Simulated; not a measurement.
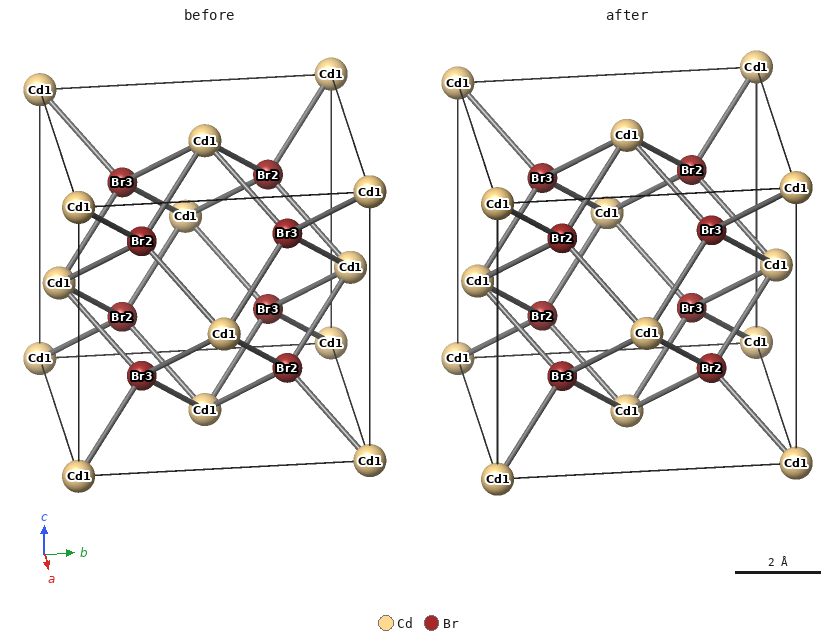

Left: crystalline CdBr$_{2}$ (built on the fluorite type) at its r2SCAN-relaxed geometry. Right: the same structure after one change, at the same scale. The picture is a ball-and-stick view of the conventional cell (4 times the calculation's cell), seen from a free direction. Lengths and directions refer to the drawn axes.

Computed with an electronic-structure code, DFT, PBE, plane waves, PAW. Settings: plane-wave cutoff 420 eV; k-point mesh 6 × 6 × 6; occupations fermi dirac; smearing width 0.02 eV; no spin polarisation.

> Which change leads from the left to the right?

All lengths are scaled by +2.5 % (volume +7.7 %). The atoms were relaxed with r2SCAN under that strain, and this is a single point on that geometry.

> What does the change do?

It costs 3.4 meV per atom. Pressure: 1.2 GPa before, −1.5 GPa after. All forces vanish by symmetry. The band gap goes from 0.31 to 0.15 eV. Some distances before and after: Br–Cd 3.005 → 3.081 Å. The space group stays Fm-3m (No. 225).

Run times: of two timed runs behind this (PBE single point; inputs of 3 atoms), the shorter needed 5 s of wall time and the longer 8 s, on 2 threads (processor not recorded). The program was a development build.
